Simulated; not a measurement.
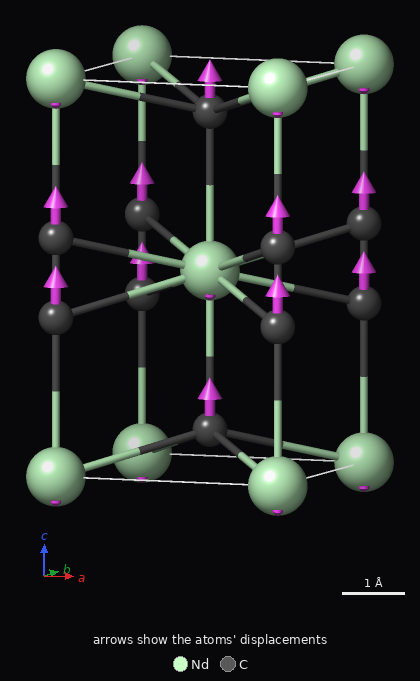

One vibrational mode of crystalline NdC2 (a generated structure) at the zone centre. Displacements are drawn as pink arrows; their common scale and sign are arbitrary. The picture is a ball-and-stick view of the conventional cell (2 times the calculation's cell), seen slightly off an axis. Lengths and directions refer to the drawn axes.

Theory: DFT PBE, scalar-relativistic, plane waves, PAW; 4f electrons in the core of a trivalent norm-conserving potential. (plane-wave cutoff 660 eV; k-point mesh 16 × 16 × 16; occupations fermi dirac; smearing width 0.15 eV; no spin polarisation)

The frequencies depend somewhat on the k-mesh and the smearing.

Describe the mode and give its frequency.

Answer. This is the A₂u mode at 334 cm⁻¹, optical level 2 of 4, counted from below, infrared-active by symmetry. The C sublattice moves against the Nd sublattice, along c; the kinetic energy is shared as C 86 %, Nd 14 %. In this calculation the crystal has no gap, so free carriers would screen its infrared response.

The PBE phonon run behind this needed 9 min (wall time) on one thread of Arm Neoverse V2, with a peak memory of 1.9 GiB. Launch command: `dft run input.yaml --threads 1 --pin off --max-ram 2560MiB --backend cpu --events-out ev --progress --plain --runs-dir out`. The host was shared, so the time is rough. The program was a development build.
